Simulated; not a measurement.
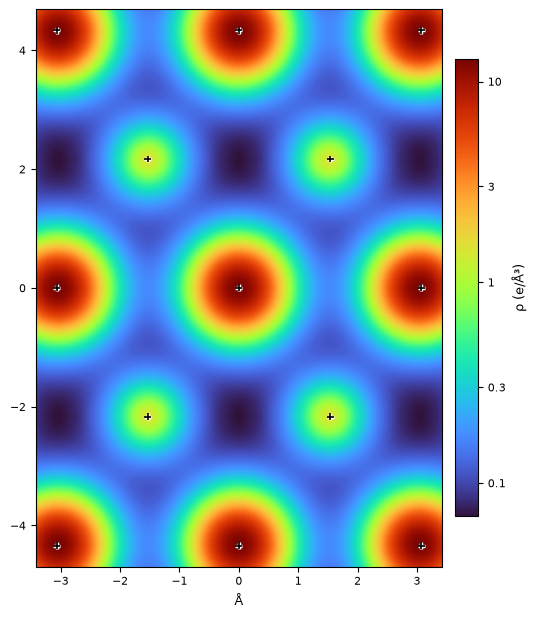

The valence electron density on a plane through atoms (crosses mark nuclei in the plane).

Method: DFT LDA, scalar-relativistic, plane waves, PAW.

Candidates:
A. HfC, a = 2.81 Å, b = 2.81 Å, c = 2.81 Å, α = 90.00°, β = 90.00°, γ = 90.00°. Space group Pm-3m; a generated structure, not necessarily the stable one; changed on purpose from its base cell (volume × 0.962 of the coarse rest volume); computed pressure about 11 GPa in this cell.
B. InH, a = 3.07 Å, b = 3.07 Å, c = 3.07 Å, α = 90.00°, β = 90.00°, γ = 90.00°. Space group Pm-3m; a generated structure, not necessarily the stable one; changed on purpose from its base cell (volume × 1.016 of the coarse rest volume).

Question: Which system is this?

Answer: Candidate B: InH on the (110) plane of the conventional cell, which holds In and H. In–H (2.66 Å): the density is about 0.18 e/Å³ at the midpoint.

Cost: of two timed runs behind this (LDA single point; inputs of 2 atoms), the shorter took 5.5 s of wall time and the longer 6.6 s, on one thread of Arm Neoverse N1. The hosts were shared, and the program was a development build.
